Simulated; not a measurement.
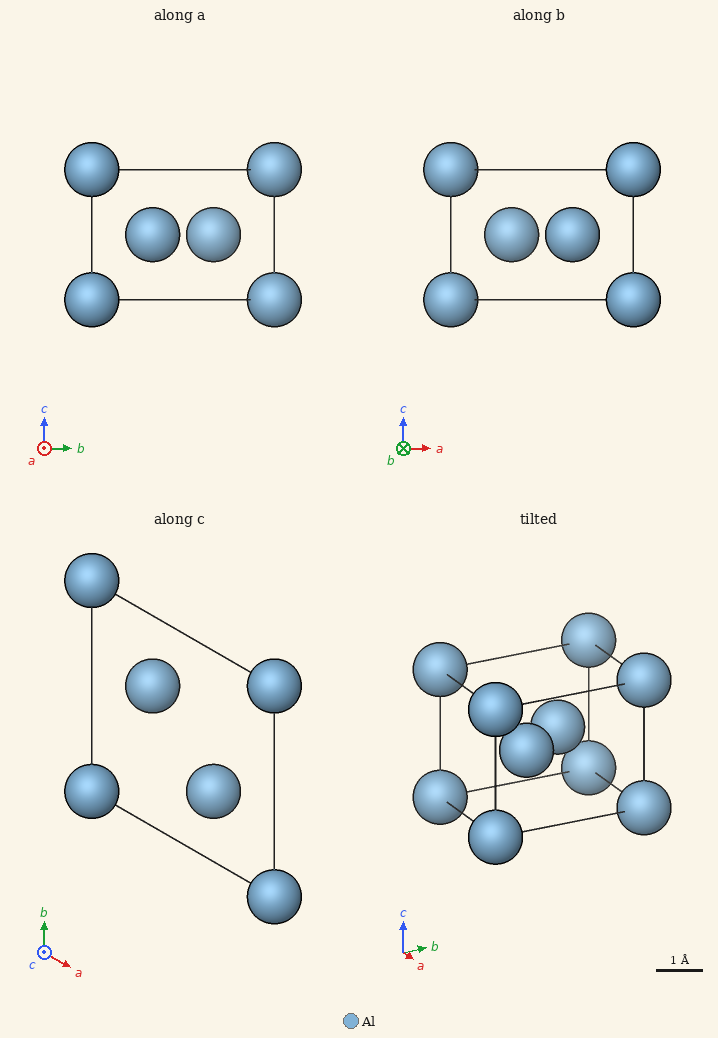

This spheres-only model is shown along the a axis, along the b axis, along the c axis and slightly off an axis. The edges of the conventional unit cell are marked.

Lattice parameters: a = 4.6141 Å, b = 4.6141 Å, c = 2.8498 Å, α = 90.000°, β = 90.000°, γ = 120.000°.

Set out the cell and atoms as a CIF with its space group and independent sites.

Answer.
```cif
data_structure
_symmetry_space_group_name_H-M 'P 6/m m m'
_symmetry_Int_Tables_number 191
_cell_length_a 4.6141
_cell_length_b 4.6141
_cell_length_c 2.8498
_cell_angle_alpha 90.000
_cell_angle_beta 90.000
_cell_angle_gamma 120.000
_cell_volume 52.54
loop_
_atom_site_label
_atom_site_type_symbol
_atom_site_symmetry_multiplicity
_atom_site_Wyckoff_symbol
_atom_site_fract_x
_atom_site_fract_y
_atom_site_fract_z
_atom_site_occupancy
Al1 Al 1 a 0.0000 0.0000 0.0000 1
Al2 Al 2 d 0.3333 0.6667 0.5000 1
```

Origin of the cell: a structure type filled with this element by a generator (whether the element takes this form wasn't checked). Earlier steps of the study may have refined or changed the cell and positions. It was run through an electronic-structure code as a DFT input.

Cost: the PBEsol equation of state behind this (3 atoms in its input) needed 1.5 s (wall time) on 2 threads (processor not recorded). The program was a development build.
